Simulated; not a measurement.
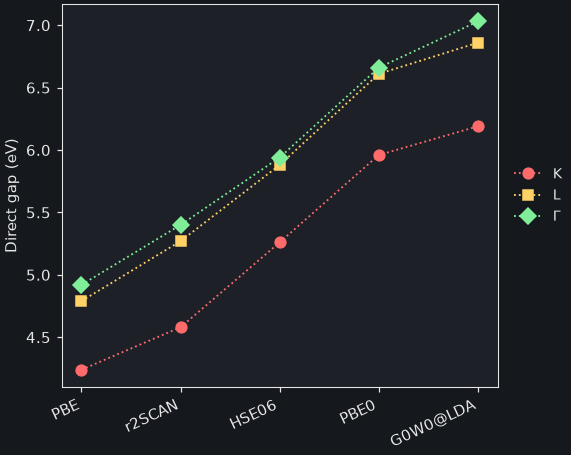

Direct gap at each named k point, by several methods on one cell of NaH (wurtzite type before relaxing), space group P6_3/mmc, 4 atoms in the cell, relaxed with r2SCAN; a = 3.953 Å, c = 4.828 Å (hexagonal axes). All runs are without spin-orbit coupling and carry no moments. The smallest gap is indirect or lies off these points.

| method | program | K (eV) | L (eV) | Γ (eV) |
| --- | --- | --- | --- | --- |
| PBE | unnamed code | 4.24 | 4.79 | 4.92 |
| r2SCAN | unnamed code | 4.58 | 5.27 | 5.40 |
| HSE06 | unnamed code | 5.26 | 5.88 | 5.94 |
| PBE0 | unnamed code | 5.96 | 6.61 | 6.66 |
| G0W0@LDA | unnamed code | 6.19 | 6.86 | 7.03 |

### One method is left out: G0W0@PBE. Predict its row. It was run as: PBE, built-in PAW set, 6×6×4 k mesh, 420 eV cutoff, fixed occupations, G0W0 with empty bands 195, screening cutoff 120 eV and frequency treatment contour deformation.

It starts from PBE, whose row gives 4.24 eV at K. G0W0@PBE gives 6.33 eV at K, 7.03 eV at L and 7.21 eV at Γ, which is +2.09 eV from PBE at K.

### Does G0W0@PBE open these direct gaps by one amount over PBE?

The shifts are +2.09 eV at K, +2.24 eV at L and +2.29 eV at Γ, and at points that aren't plotted +2.13 eV (H): over the named points that both runs hold, a spread of 0.20 eV on a mean of 2.19 eV, so one shift describes them only roughly.

### How do the methods rank at K?

From low to high: PBE 4.24, r2SCAN 4.58, HSE06 5.26, PBE0 5.96, G0W0@LDA 6.19, G0W0@PBE 6.33 eV.

Settings. PBE: built-in PAW set, 12×12×6 k mesh, 420 eV cutoff, Fermi-Dirac smearing of 0.02 eV. r2SCAN: built-in PAW set, 12×12×6 k mesh, 500 eV cutoff, fixed occupations. HSE06: built-in PAW set, 6×6×4 k mesh, 420 eV cutoff, fixed occupations. PBE0: built-in PAW set, 6×6×4 k mesh, 420 eV cutoff, fixed occupations. G0W0@LDA: LDA, built-in PAW set, 6×6×4 k mesh, 420 eV cutoff, fixed occupations, G0W0 with empty bands 245, screening cutoff 140 eV and frequency treatment contour deformation.

These are six of the 11 methods that were run on this cell. The usual form of NaH is rocksalt. r2SCAN, HSE06, PBE0 and G0W0@LDA: the PAW data sets were made with another functional. LDA, GGA and most meta-GGA functionals understate gaps. HSE06 and PBE0: the k mesh is thin for exact exchange. G0W0@LDA and G0W0@PBE: the k mesh is thin for GW. Over all k points computed the smallest gap is 3.33 eV in PBE, 3.67 eV in r2SCAN, 4.26 eV in HSE06, 4.96 eV in PBE0, 5.27 eV in G0W0@LDA and 5.40 eV in G0W0@PBE. The GW runs differ in bands or cutoffs. The GW values are at finite bands, cutoffs and mesh, short of the basis limit.

Time and hardware: 6 timed runs behind this (inputs of 4 atoms) took 1.6 s to 4 min of wall time each (median 48 s), on 2 threads of Arm Neoverse V1 or Intel Xeon 6975P-C (Granite Rapids). Among them: PBE band structure, 1.6 s; r2SCAN single point, 4 s; HSE06 single point, 45 s; PBE0 single point, 50 s. Launch command of the longest: `dft run input.yaml --threads 2 --pin off --max-ram 3686MiB --backend cpu --events-out ev --progress --plain --runs-dir out`. This isn't a like-for-like benchmark. The hosts were shared, so the times are rough. The program was a development build.
